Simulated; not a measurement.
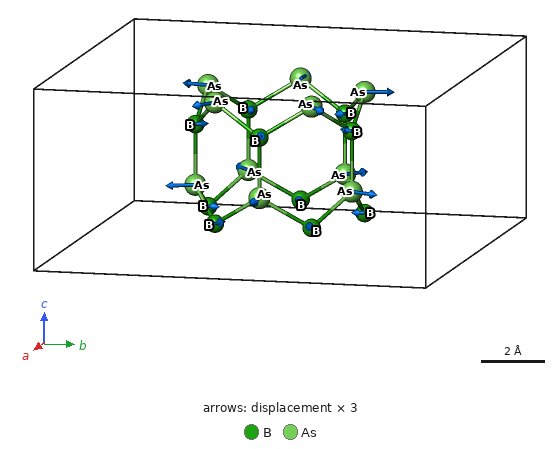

A relaxation of a wire of composition BAs. The starting structure is drawn; blue arrows show the displacements (the part carried along by the change of the cell is left out), 3 times their true length.

A ball-and-stick model of the cell of the calculation, with the vacuum cut short, seen slightly off an axis.

Case: (5,0) tube.

These are results of an electronic-structure code, DFT PBE, scalar-relativistic, plane waves, PAW, not measurements. Set-up: plane-wave cutoff 420 eV; k-point mesh 1 × 1 × 8; occupations gaussian; smearing width 0.05 eV; no spin polarisation; cell relaxed at fixed a, b, alpha, beta, gamma; force threshold 0.02 eV/Å; at most 45 steps.

> Atoms of which element are displaced furthest, and by how much?

Arsenic: up to 0.32 Å, against 0.15 Å for boron.

> Describe the change and its energy.

Over 6 accepted moves (7 points after the start) the energy falls by 2.818 eV per cell of the calculation. Largest force component: 1.2 eV/Å at the start, 0.0075 eV/Å at the end. At 1 point the geometry stayed and the basis and grid were re-selected for the new cell (energy shift of 1.8 meV per cell of the calculation at most each time). The largest moves relative to the centre of the atoms, 0.32 Å, are those of As atoms. Largest moves by element: As 0.32 Å, B 0.15 Å. Along the periodic axis the drawn cell goes c 5.862 → 5.794 Å (−1.1 %). Among the contacts that change: As–As 3.166 → 3.541 Å, As–B 1.930 → 2.013 Å, As–B 1.954 → 2.002 Å. Bond angles that change, for instance: B–As–B 110.2° → 95.9°, As–B–As 110.2° → 123.2°, B–As–B 120.4° → 110.4°.

Cost: the PBE cell relaxation behind this (20 atoms in its input) took 3.9 min on 4 threads of Arm Neoverse V1, with a peak memory of 2.3 GiB. Command: `dft run input.yaml --threads 4 --pin off --max-ram 11264MiB --backend cpu --events-out ev --progress --plain --runs-dir out`. The host was shared with other jobs. The program was a development build.
